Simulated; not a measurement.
**Run report: AlGaP2, geometry relaxation (part 2 of 2)**

AlGaP2 (P-4m2, 4 atoms in the cell); DFT, r2SCAN, plane waves, PAW, no spin polarisation; cutoff 500 eV, 6×6×4 k-mesh, Fermi–Dirac smearing of 0.02 eV. The structure was built on a prototype by a generator; it need not be a known phase. The geometry comes from this level: PBE.

Geometry of the input (Å; fractional positions):
```
3.8983  0.0000  0.0000
0.0000  3.8983  0.0000
0.0000  0.0000  5.4977
Al 0.0000  0.0000  0.0000
P  0.0000  0.5000  0.2488
Ga 0.5000  0.5000  0.5000
P  0.5000  0.0000  0.7512
```

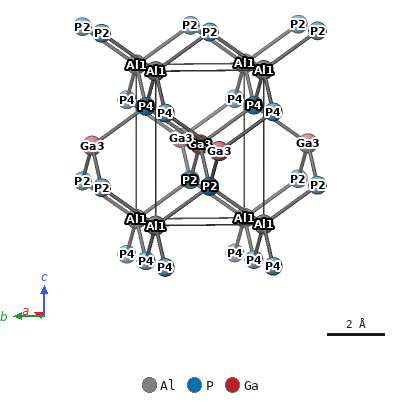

The geometry at step 2 of the log (ball-and-stick view of the cell of the calculation, seen at an oblique angle; neighbours outside the cell are drawn fainter; atoms are numbered from 1 in the order of the input).

Log, continued:
```
relax step   3: F+E_penalty+E_count = -5851.53017562 eV  Δ(F+E_penalty+E_count) = -5.237e-4 eV  max|allowed force component| = 8.404e-4 eV/Å  Δτ_max = 0.0008 Å  P = +0.017 GPa  Ω = 81.665 Å³  energy of the carried Pulay correction = +3.164e-4 eV  (4 SCF iters, dr2 threshold 4.00e-7 eV, accepted)
Basis set: ecut = 500 eV, 2071 PW (Γ), exchange–correlation on 120×120×160 points (64 copies of the dense FFT grid, shifted against one another)
Initial wavefunctions: pseudopotential atomic-orbital guess (no wavefunctions were taken with the density)
iter 1 solved again at ethr=4.12e-7 eV; its pass at ethr=3.10e-3 eV (dr2=1.07e-4 eV) is discarded
SCF iter   1: F=—  HF=-5851.529860 eV  |F-HF|=—  |Δ(HF+E_count)|=         —  Δρ=3.30e-5  dr2=4.76e-7  dr2_τ=9.13e-8  ethr=4.12e-7  ⟨swp⟩=3.9  Hψ=4805  notcnv=0
preconditioner: auto → none  [insulator: Δε(μ)=1.923 eV  Ē_g=12.912 eV  σ=0.020 eV  W_gap=1.00  n_scr=14 (ndim 8)  ℏωp=21.0 eV  f_vac=0.000  D(μ)=0.00/eV (n_scr^D=0)  ε∞_Penn≈3.6]
SCF iter   2: F=—  HF=-5851.529861 eV  |F-HF|=—  |Δ(HF+E_count)|=   5.45e-7  Δρ=1.64e-5  dr2=9.13e-8  dr2_τ=4.70e-9  ethr=1.83e-9  ⟨swp⟩=2.8  Hψ=986  notcnv=0
SCF iter   3: F=—  HF=-5851.529861 eV  |F-HF|=—  |Δ(HF+E_count)|=   6.60e-8  Δρ=3.32e-6  dr2=1.16e-8  dr2_τ=5.48e-10  ethr=3.51e-10  ⟨swp⟩=2.1  Hψ=866  notcnv=0
SCF iter   4: F=—  HF=-5851.529861 eV  |F-HF|=—  |Δ(HF+E_count)|=   3.59e-9  Δρ=1.11e-6  dr2=4.78e-10  dr2_τ=1.83e-11  ethr=4.45e-11  ⟨swp⟩=2.0  Hψ=915  notcnv=0
SCF iter   5: F=—  HF=-5851.529861 eV  |F-HF|=—  |Δ(HF+E_count)|=  7.46e-11  Δρ=3.25e-7  dr2=7.31e-11  dr2_τ=2.20e-12  ethr=1.84e-12  ⟨swp⟩=2.0  Hψ=908  notcnv=0
SCF iter   6: F=—  HF=-5851.529861 eV  |F-HF|=—  |Δ(HF+E_count)|=  5.09e-11  Δρ=1.13e-7  dr2=4.38e-11  dr2_τ=3.13e-13  ethr=1.00e-12  ⟨swp⟩=7.9  Hψ=2867  notcnv=0
SCF iter   7: F=-5851.529861 eV  HF=-5851.529861 eV  |F-HF|=9.09e-13  |Δ(HF+E_count)|=  1.18e-11  Δρ=3.56e-8  dr2=1.43e-12  dr2_τ=5.05e-14  ethr=1.00e-12  ⟨swp⟩=6.3  Hψ=2219  notcnv=0
SCF 4 converged in 7 iterations: F = -5851.529861 eV  dr2 = 1.43e-12
relax step   4: F+E_penalty+E_count = -5851.52986069 eV  Δ(F+E_penalty+E_count) = +3.149e-4 eV  max|allowed force component| = 8.119e-4 eV/Å  Δτ_max = 0.0000 Å  P = +0.015 GPa  Ω = 81.665 Å³  stress off target by 1.77e-2 GPa  SCF on the basis re-selected at this cell (its energy is not comparable with the rows above)  (7 SCF iters)
basis re-selected at this cell: Δ(F+E_penalty+E_count) = +3.149e-4 eV, ΔP = -0.002 GPa vs the last step (what re-selecting the basis moved, of the pressure what is left beyond the Pulay correction that the steps carried, after the strain that the cell walked since its last selection, with what the two solves' SCF thresholds leave and, on support functions, any second-order correction that the steps lacked; it is no measure of the basis error at this ecutwfc). The dense FFT grid was sized anew with the basis: this SCF ran on 30×30×40 points, the steps before it on 30×30×45, so part of this shift can come from that change (see relax.cell in the input reference). This SCF's stress stands 1.77e-2 GPa from its target on what of the cell is left free (relax.cell.stress_tol is 5.00e-2 GPa) and its largest allowed force component is 8.12e-4 eV/Å (relax.f_tol is 5.00e-3 eV/Å): within both
SCF converged after 7 iterations
Free energy (F): -5851.529861 eV
Harris-Foulkes:  -5851.529861 eV  (|F-HF|=9.09e-13)
Internal energy: -5851.529861 eV  (E = F + TS)
E sigma→0 (E₀):  -5851.529861 eV
Fermi energy:    6.777706 eV
--- Per-component energies (eV) ---
  E_band       = -74.662548
  E_kinetic    = 279.376260
  E_local      = -2588.844241  (includes V_loc(G=0)·N_el)
  E_nonlocal   = 504.012381
  E_hartree    = 1193.463645
  E_xc         = -216.542000
  E_vxc        = -221.339570  (∫ρ·V_xc dr)
  E_paw        = -3629.190638  (= ΣΔE_a)
  E_vpaw       = -444.868104  (= ΣTr[D̂ρ^β])
  E_aug_tail   = -0.000042  (compensation charges beyond the density's cutoff)
  E_vtau       = 10.073457  (kinetic-family band-sum trace: ∫τ·v_τ [+ j·A + Jᵃ·Aᵃ] dr)
  E_ewald      = -1392.910363
  E_core_change = -0.894862  (= ΣΔE_core)
  E_smearing   = -0.000000  (= −TS)
  E_closure    = -0.000000  (closes the sum)
  Σ components = -5851.529861   (vs F -5851.529861, Δ=0.00e0)
--- Forces (eV/Å), atoms counted from 1 ---
  atom   1  Al     0.00000000     0.00000000     0.00000000
  atom   2  P     -0.00000000     0.00000000     0.00081185
  atom   3  Ga     0.00000000     0.00000000     0.00000000
  atom   4  P     -0.00000000     0.00000000    -0.00081185
  max |Σ_I F_I| component: 6.94e-17 eV/Å
--- Stress (GPa, compression-positive) ---
        0.017739       0.000000       0.000000
        0.000000       0.017739       0.000000
        0.000000       0.000000       0.009492
  P = ⅓ Tr σ = 0.0150 GPa (0.150 kbar)
--- Band table (eV; the first three rows and the last of 30) ---
  k-point 0: bands = ["-9.0023", "-8.9080", "-8.9080", "-8.8514", "-8.8188", "-6.6571", "-3.9006", "-0.3359", "3.3339", "3.3339", "5.7801", "5.8169", "5.8169", "7.7950", "8.0088", "9.2299", "10.3806"]
  k-point 1: bands = ["-9.0055", "-8.9083", "-8.9083", "-8.8506", "-8.8187", "-6.4053", "-4.5711", "0.6129", "3.5769", "3.5769", "4.5566", "5.2535", "5.2535", "7.8843", "8.7873", "9.7082", "10.2954"]
  k-point 2: bands = ["-9.0085", "-8.9086", "-8.9086", "-8.8497", "-8.8187", "-5.8487", "-5.4386", "2.1184", "2.9266", "4.1453", "4.1453", "4.4268", "4.4268", "8.4385", "8.8158", "10.1512", "10.1890"]
  k-point 29: bands = ["-8.9751", "-8.9751", "-8.8720", "-8.8504", "-8.8244", "-3.8379", "-3.8379", "-0.6233", "0.5515", "2.2486", "2.4612", "2.6337", "2.6337", "10.6793", "10.6793", "11.3689", "12.0362"]
--- Relaxed structure (3 steps of the walk, 3 accepted, 1 SCFs on fresh bases) ---
  F+E_penalty+E_count = -5851.52986069 eV   max|allowed force component| = 8.119e-4 eV/Å   (the final SCF, on the basis selected at the relaxed cell)
  cell:  # Å, volume = 81.6651 Å³
    - [3.867891877762021, 0.0, 2.266966938358742e-32]
    - [0.0, 3.867891877762021, 0.0]
    - [3.1970753921500523e-32, 0.0, 5.458681298563206]
  atoms:
    - { symbol: Al, position: [1.4018474893852184e-33, 0.0, 0.0] }
    - { symbol: P, position: [-1.043666192537894e-33, 0.49999999999999994, 0.24981380495431668] }
    - { symbol: Ga, position: [0.49999999999999994, 0.49999999999999994, 0.5] }
    - { symbol: P, position: [0.49999999999999994, 0.0, 0.7501861950456833] }
```

File rho_z.tsv:
```
# z_ang	rho[e/angstrom^3]
# format = dft-planar-average/11
# lattice	3.867891878	0.000000000	0.000000000
# lattice	0.000000000	3.867891878	0.000000000
# lattice	0.000000000	0.000000000	5.458681299
# sites	4
# site	13	0.000000000	0.000000000	0.000000000
# site	15	0.000000000	1.933945939	1.363653945
# site	31	1.933945939	1.933945939	2.729340649
# site	15	1.933945939	0.000000000	4.095027353
0.000000	1.265784e-1
0.136467	1.309328e-1
0.272934	1.436815e-1
0.409401	1.639254e-1
0.545868	1.889695e-1
0.682335	2.134156e-1
0.818802	2.305869e-1
0.955269	2.369556e-1
1.091736	2.349074e-1
1.228203	2.306025e-1
1.364670	2.289480e-1
1.501137	2.318452e-1
1.637604	2.386575e-1
1.774071	2.468005e-1
1.910538	2.540068e-1
2.047005	2.646025e-1
2.183473	3.005170e-1
2.319940	4.182732e-1
2.456407	6.862484e-1
2.592874	1.046382e0
2.729341	1.227846e0
2.865808	1.046382e0
3.002275	6.862484e-1
3.138742	4.182732e-1
3.275209	3.005170e-1
3.411676	2.646025e-1
3.548143	2.540068e-1
3.684610	2.468005e-1
3.821077	2.386575e-1
3.957544	2.318452e-1
4.094011	2.289480e-1
4.230478	2.306025e-1
4.366945	2.349074e-1
4.503412	2.369556e-1
4.639879	2.305869e-1
4.776346	2.134156e-1
4.912813	1.889695e-1
5.049280	1.639254e-1
5.185747	1.436815e-1
5.322214	1.309328e-1
```

File v_z.tsv:
```
# z_ang	v_es[eV]	v_tot[eV]
# format = dft-planar-average/11
# xc	r2scan
# density_cutoff_ev	2000
# datasets	Al=:simpson_from_first_knot:soft:shift=0	P=:simpson_from_first_knot:soft:shift=0	Ga=:simpson_from_first_knot:soft:shift=0
# lattice	3.867891878	0.000000000	0.000000000
# lattice	0.000000000	3.867891878	0.000000000
# lattice	0.000000000	0.000000000	5.458681299
# sites	4
# site	13	0.000000000	0.000000000	0.000000000
# site	15	0.000000000	1.933945939	1.363653945
# site	31	1.933945939	1.933945939	2.729340649
# site	15	1.933945939	0.000000000	4.095027353
0.000000	4.562486e0	-4.497006e0
0.136467	4.518291e0	-4.548788e0
0.272934	4.382048e0	-4.692914e0
0.409401	4.181905e0	-4.885477e0
0.545868	3.910667e0	-5.315734e0
0.682335	3.453398e0	-6.026185e0
0.818802	2.743148e0	-6.914417e0
0.955269	1.849699e0	-7.929742e0
1.091736	9.821412e-1	-8.923561e0
1.228203	3.903686e-1	-9.622005e0
1.364670	2.086873e-1	-9.854519e0
1.501137	4.581240e-1	-9.586024e0
1.637604	1.114467e0	-8.858897e0
1.774071	2.025955e0	-7.908335e0
1.910538	2.893187e0	-7.043639e0
2.047005	3.516034e0	-6.436061e0
2.183473	3.819713e0	-6.034166e0
2.319940	3.854645e0	-5.938197e0
2.456407	3.795000e0	-5.988552e0
2.592874	3.742737e0	-6.025098e0
2.729341	3.721463e0	-6.062264e0
2.865808	3.742737e0	-6.025098e0
3.002275	3.795000e0	-5.988552e0
3.138742	3.854645e0	-5.938197e0
3.275209	3.819713e0	-6.034166e0
3.411676	3.516034e0	-6.436061e0
3.548143	2.893187e0	-7.043639e0
3.684610	2.025955e0	-7.908335e0
3.821077	1.114467e0	-8.858897e0
3.957544	4.581240e-1	-9.586024e0
4.094011	2.086873e-1	-9.854519e0
4.230478	3.903686e-1	-9.622005e0
4.366945	9.821412e-1	-8.923561e0
4.503412	1.849699e0	-7.929742e0
4.639879	2.743148e0	-6.914417e0
4.776346	3.453398e0	-6.026185e0
4.912813	3.910667e0	-5.315734e0
5.049280	4.181905e0	-4.885477e0
5.185747	4.382048e0	-4.692914e0
5.322214	4.518291e0	-4.548788e0
```

Trajectory as extended XYZ (Å, eV, eV/Å), 4 frames, from step=1 to step=4:
```
4
Lattice="3.8983 0.0000 0.0000 0.0000 3.8983 0.0000 0.0000 0.0000 5.4977" Properties=species:S:1:pos:R:3:forces:R:3 step=1 energy=-5851.51807 pressure_GPa=-1.91
Al    0.0000    0.0000    0.0000    0.0000   0.0000   0.0000
P     0.0000    1.9492    1.3678    0.0000   0.0000   0.0714
Ga    1.9492    1.9492    2.7489    0.0000   0.0000   0.0000
P     1.9492    0.0000    4.1300    0.0000   0.0000  -0.0714
4
Lattice="3.8745 0.0000 0.0000 0.0000 3.8745 0.0000 0.0000 0.0000 5.4654" Properties=species:S:1:pos:R:3:forces:R:3 step=2 energy=-5851.52965 pressure_GPa=-0.39
Al    0.0000    0.0000    0.0000    0.0000   0.0000   0.0000
P     0.0000    1.9373    1.3646    0.0000   0.0000   0.0098
Ga    1.9373    1.9373    2.7327    0.0000   0.0000   0.0000
P     1.9373    0.0000    4.1008    0.0000   0.0000  -0.0098
4
Lattice="3.8679 0.0000 0.0000 0.0000 3.8679 0.0000 0.0000 0.0000 5.4587" Properties=species:S:1:pos:R:3:forces:R:3 step=3 energy=-5851.53018 pressure_GPa=0.02
Al    0.0000    0.0000    0.0000    0.0000   0.0000   0.0000
P     0.0000    1.9339    1.3637    0.0000   0.0000   0.0008
Ga    1.9339    1.9339    2.7293    0.0000   0.0000   0.0000
P     1.9339    0.0000    4.0950    0.0000   0.0000  -0.0008
4
Lattice="3.8679 0.0000 0.0000 0.0000 3.8679 0.0000 0.0000 0.0000 5.4587" Properties=species:S:1:pos:R:3:forces:R:3 step=4 energy=-5851.52986 pressure_GPa=0.01
Al    0.0000    0.0000    0.0000    0.0000   0.0000   0.0000
P     0.0000    1.9339    1.3637    0.0000   0.0000   0.0008
Ga    1.9339    1.9339    2.7293    0.0000   0.0000   0.0000
P     1.9339    0.0000    4.0950    0.0000   0.0000  -0.0008
```

Results in brief:

- outcome: converged
- space group (tolerance 0.01 Å): P-4m2 (115)
- electrons treated: 26
- free energy: −5851.5299 eV
- Fermi energy: 6.778 eV
- gap on the k-point mesh: 1.92 eV
- pressure: 0.01 GPa
- final volume: 81.67 Å³
- largest force (length of the vector) at the end: 0.001 eV/Å
- final cell: a = 3.868 Å, b = 3.868 Å, c = 5.459 Å, α = 90.00°, β = 90.00°, γ = 90.00°
- hardware: 2 threads of an Arm (aarch64) CPU, shared host
- wall time: 26 s (CPU time 50 s)
- peak memory: 0.5 GiB
